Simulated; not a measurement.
Input file:

```
crystal:
  lattice:
    - [3.1586992482, 0.0, 0.0]
    - [0.0, 3.1587463509, 4.463497518]
    - [0.0, -3.1587463509, 4.463497518]
  atoms:
    - { symbol: Al, position: [0.0, 0.0003437229, 0.0003437229] }
    - { symbol: Ga, position: [0.5, 0.0004588545, 0.4996045584] }
    - { symbol: Ga, position: [0.5, 0.4996045584, 0.0004588545] }
    - { symbol: Ga, position: [0.0, 0.4996543418, 0.4996543418] }
    - { symbol: "N", position: [0.5, 0.1197159701, 0.1197159701] }
    - { symbol: "N", position: [0.0, 0.1224425998, 0.6328881141] }
    - { symbol: "N", position: [0.0, 0.6328881141, 0.1224425998] }
    - { symbol: "N", position: [0.5, 0.6248918383, 0.6248918383] }
kpoints:
  mp_grid: { grid: [8, 6, 6] }
  band_path:
    path:
      - [0.0, 0.0, 0.0]
      - [0.0, 0.5, 0.5]
      - [0.0, 0.6247957936, 0.3752042064]
      - [0.0, 0.3752042064, -0.3752042064]
      - [0.5, 0.0, 0.0]
      - [0.5, 0.3752042064, -0.3752042064]
      - [0.5, 0.6247957936, 0.3752042064]
      - [0.5, 0.5, 0.5]
      - [0.0, 0.5, 0.0]
    npoints: 1
hamiltonian:
  xc: pbe
scf:
  occupations: { method: fixed }
  n_extra_bands: 12
magnetization:
  noncollinear: true
  spin_orbit: true
output:
  forces: true
  stress: true
  eigenvalues: true
  write_density: true
  write_potential: true
  elf: true
  volumetric_format: npy
```

Below, planes, directions and counts refer to the conventional cell (a = 3.16 Å, b = 6.32 Å, c = 8.93 Å, α = 90.00°, β = 90.00°, γ = 90.00°).

Space group Amm2; started from the ordered alloy on zincblende lattice prototype, which need not be the ambient phase; computed pressure about 6 GPa in this cell.

These are results of DFT, PBE with spin-orbit coupling, plane waves, PAW, not measurements.

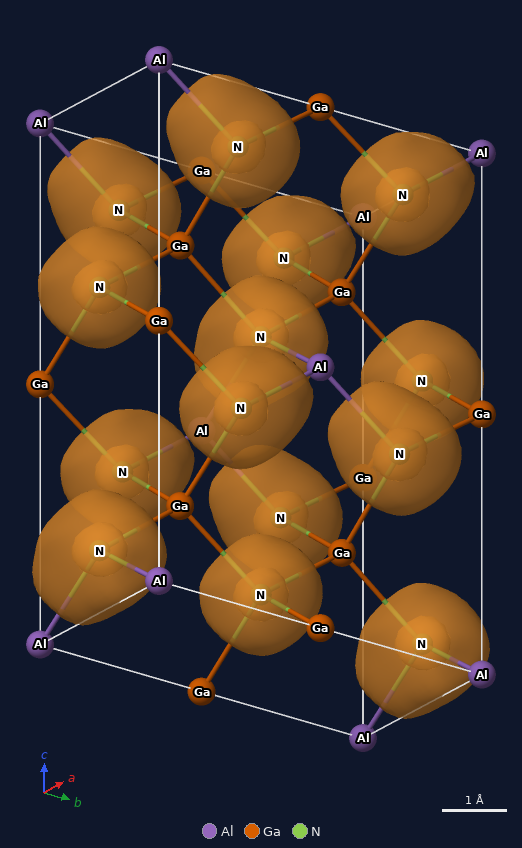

AlGa3N4. Isosurface of the electron localisation function at 0.65 (orange), seen at an oblique angle. Only the valence region is drawn (cores and ρ < 0.01 e/Å³ removed). Sticks mark near contacts.

In a PAW calculation such maps are meaningful between the atoms, not at the nuclei.

### Where are the electrons localised?

The ELF exceeds this value in six regions on N in which the atom's valence shell and bonds are merged and two regions wrapped around N (the valence shell of each), counted in one cell of 16 atoms. Any copies at cell faces, edges or corners count once.

Values along the shortest contacts:
Al–N (1.89 Å): the ELF peaks at about 0.90 between the atoms; a shared but strongly polarised pair. Ga–N (1.94 Å): the ELF peaks at about 0.85 in the valence shell of N, 0.7 Å from its nucleus, and is about 0.50 at the midpoint.

### Does the calculation make it a metal, or give it a gap?

It is gapped, with a Kohn–Sham gap of 2.2 eV on the k-point mesh, an upper bound to the gap of this method.

Cost: the run behind this (8 atoms in its input) took 11 s (wall time) on one NVIDIA H100 GPU, with 2 threads of AMD EPYC 7R13 (Zen 3). The host was shared with other jobs. The program was a development build.
